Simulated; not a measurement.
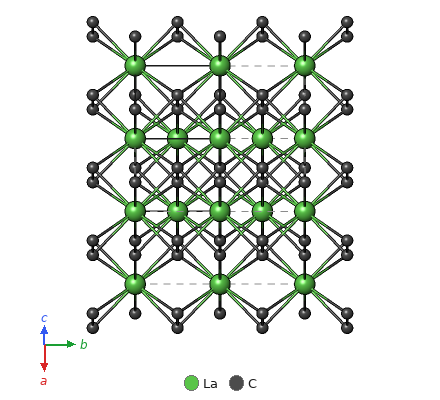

LaC$_{2}$ (I4/mmm, No. 139): the input geometry of an electronic-structure calculation (not necessarily at equilibrium).

```yaml
crystal:
  lattice:
    - [3.89187, 0.00000, 0.00000]
    - [0.00000, 3.89187, 0.00000]
    - [0.00000, 0.00000, 6.52604]
  atoms:
    - { symbol: La, position: [0.00000, 0.00000, 0.00000] }
    - { symbol: C, position: [0.00000, 0.00000, 0.40081] }
    - { symbol: C, position: [0.50000, 0.50000, 0.09919] }
    - { symbol: La, position: [0.50000, 0.50000, 0.50000] }
    - { symbol: C, position: [0.50000, 0.50000, 0.90081] }
    - { symbol: C, position: [0.00000, 0.00000, 0.59919] }
```

**What will a Z-contrast image along [101] show? Simulation: incoherent imaging, intensity Z^1.7 per atom, probe width 0.85 Å, thin sample. The probe carries 15 % of its weight in a tail 2.5 times as wide.**

The columns repeat on a rectangular net of 1.95 × 3.34 Å (plane group p2mm). The brightest columns hold 1 La per repeat. The C columns make no clear peak of their own: they are too faint or too near a brighter column. The shortest distance between visible columns is 1.95 Å in projection (between La columns). Along the beam the structure repeats every 7.60 Å (by the cell; the image doesn't show it).

```tsv
column	atoms along the beam per repeat	peak brightness
La	1 La	100 %
C	1 C	5 %
```

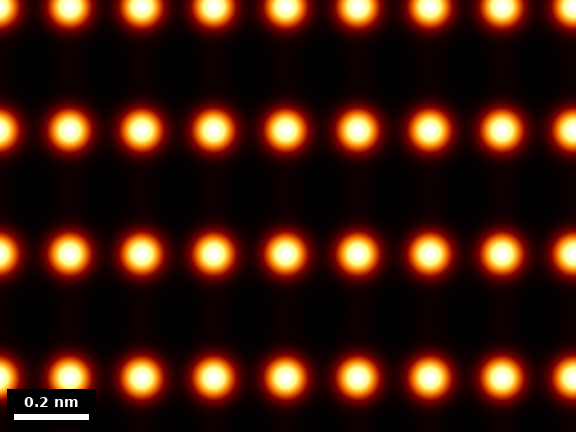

The simulated image.

Cost: the PBEsol single point behind this (3 atoms in its input) took 13 s (wall time) on 4 threads (processor not recorded). The program was a development build.
